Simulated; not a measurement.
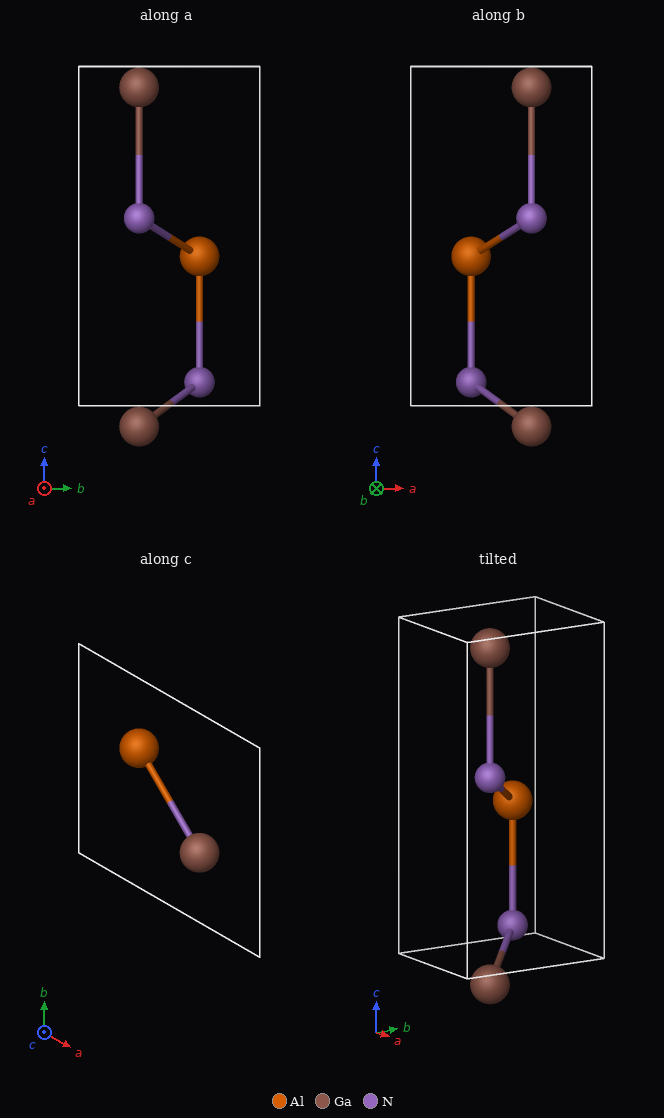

Ball-and-stick representation of a periodic structure, projected along the a axis, along the b axis, along the c axis and slightly off an axis. The frame is the conventional unit cell; atoms at its boundary are shown with their periodic copies.

Lattice parameters: a = 3.172 Å, b = 3.172 Å, c = 5.143 Å, α = 90.00°, β = 90.00°, γ = 120.00°. Put a along x and b in the xy plane.

> Transcribe the picture into a POSCAR file, with free fractional coordinates to two decimals.

```
Al Ga N
1.0
     3.172    0.000    0.000
    -1.586    2.747    0.000
     0.000    0.000    5.143
Al Ga N
1 1 2
Direct
  0.3333 0.6667 0.44
  0.6667 0.3333 0.94
  0.6667 0.3333 0.55
  0.3333 0.6667 0.07
```

The cell started as a random cell made by a generator, so it need not be a real form of the compound. Atoms and cell were optimised with the program, DFT PBE, scalar-relativistic, plane waves, PAW.

Cost: the PBE cell relaxation behind this (4 atoms in its input) took 11 s of wall time on one thread of Intel Xeon 6975P-C (Granite Rapids), with a peak memory of 0.45 GiB. The host was shared with other jobs. The program was a development build.
